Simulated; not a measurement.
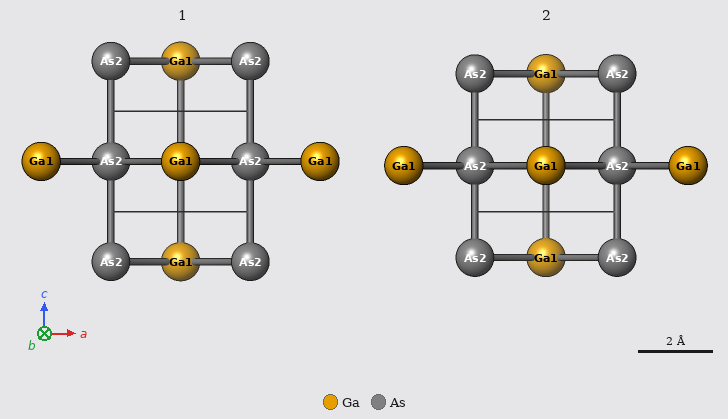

Two geometries of a crystal of GaAs (a generated structure, set up in P4/mmm), drawn at one scale. One is the start of a relaxation, the other its converged end. Style: ball-and-stick. Shown: the cell of the calculation, along the b axis.

Theory: Kohn-Sham DFT of a periodic cell, HSEsol, built-in PAW. Settings: plane-wave cutoff 420 eV; k-point mesh 4 × 4 × 5; occupations fermi-dirac; smearing width 0.05 eV; no spin polarisation; cell and atoms relaxed; force threshold 0.01 eV/Å; at most 40 steps.

Question: Which of the two is the end point?

Answer: Structure 2 is the relaxed one. The run lets cell and atoms move. After 5 accepted moves (6 points after the start) the energy has fallen by 108 meV per atom. All forces vanish by symmetry, so only the cell relaxes. The pressure goes from −2.87 to 0.00 GPa. At 1 point the geometry stayed and the basis and grid were re-selected for the new cell (energy shift of 0.4 meV per atom at most each time). The atoms keep their places relative to the cell (all moves are under 0.005 Å). The drawn cell changes as follows: a = b 3.810 → 3.886 Å (+2.0 %), c 2.739 → 2.512 Å (−8.3 %); the volume changes by −4.6 %. Near-neighbour distances that change, for instance: As2–As2 2.739 → 2.512 Å, Ga1–Ga1 2.739 → 2.512 Å, Ga1–As2 2.694 → 2.748 Å. The space group stays P4/mmm (No. 123). The run took 65 s on 1 × NVIDIA H100 80GB HBM3 with 2 threads of AMD EPYC 7R13 Processor (Zen 3), on a shared host, peak memory 1.6 GiB.

Limits of the set-up: the k-point mesh may be coarse for a cell with partly filled bands.
